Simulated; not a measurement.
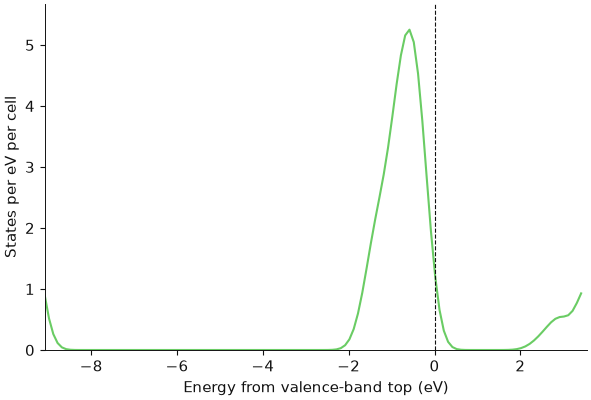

Density of states. Energies are counted from the top of the valence band. The DOS curve is built from the levels of the k mesh with Gaussians 0.55 eV wide, which also blur the band edges; ripples of that width can come from the mesh.

System: rocksalt BaS, space group Fm-3m (No. 225), 2 atoms in the primitive cell, relaxed with r2SCAN.

```xyz
2
Lattice="0.0000 3.2118 3.2118 3.2118 0.0000 3.2118 3.2118 3.2118 0.0000" Properties=species:S:1:pos:R:3 pbc="T T T"
Ba    0.0000    0.0000    0.0000
S     3.2118    3.2118    3.2118
```

Method: PBE, built-in PAW set, no spin polarisation, no spin-orbit coupling, 8×8×8 k mesh, 420 eV cutoff, Fermi-Dirac smearing of 0.02 eV.

> Metal or insulator, going by the density of states?

There is a gap; over the k points computed it is 2.23 eV (indirect; the smallest direct gap on the k mesh is 2.35 eV).

> Where is the tallest peak of the filled states in the window?

Within the window shown, the tallest peak of the filled states lies 0.6 eV under the valence-band top, at about 5.3 states per eV and cell.

Spin-orbit coupling is left out, which matters for Ba. LDA, GGA and most meta-GGA functionals understate gaps.

Run time: the PBE band structure behind this (2 atoms in its input) took 0.78 s of wall time on 4 threads of Arm Neoverse V2. Launch command: `dft run input.yaml --threads 4 --pin off --max-ram 7372MiB --backend cpu --events-out ev --progress --plain --runs-dir out`. The host was shared, so the time is rough. The program was a development build.
